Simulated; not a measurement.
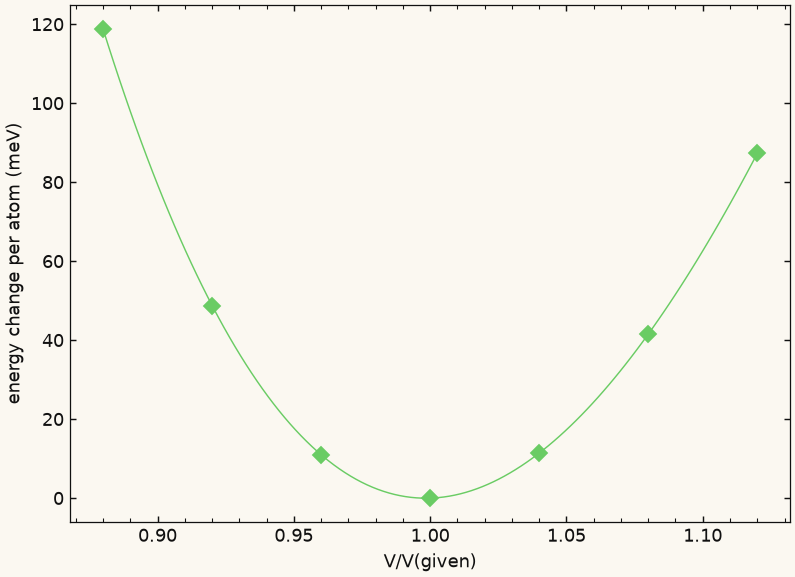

The plot gives the computed energy change per atom against V/V(given).

Calculation: plane-wave DFT, scalar-relativistic PAW made under PBE with cores redone for the functional, no dispersion; the given relaxed cell is scaled uniformly, energy at zero smearing counts from the unscaled cell, pressure at the given Fermi-Dirac smearing is positive in compression. Level: BLYP, no spin polarisation.

For which of these solids was it computed?
A. La, P6/mmm (No. 191), 40.0 Å³/atom
B. Hf, Fm-3m (No. 225), 23.2 Å³/atom
C. Pt, P6_3/mmc (No. 194), 16.8 Å³/atom

B, Hf: energy change per atom from 0 meV to 119 meV, V0 23.13 Å³/atom, B0 97 GPa. The others give: La, energy change per atom from 0.00 meV to 51.52 meV, V0 39.83 Å³/atom, B0 26.6 GPa; Pt, energy change per atom from 0 meV to 187 meV, V0 16.75 Å³/atom, B0 195 GPa.

Run times: 21 timed runs behind this (BLYP equation of state) took 0.83 to 9.6 s of wall time each (median 1.4 s), on 2 threads (processor not recorded). The program was a development build.
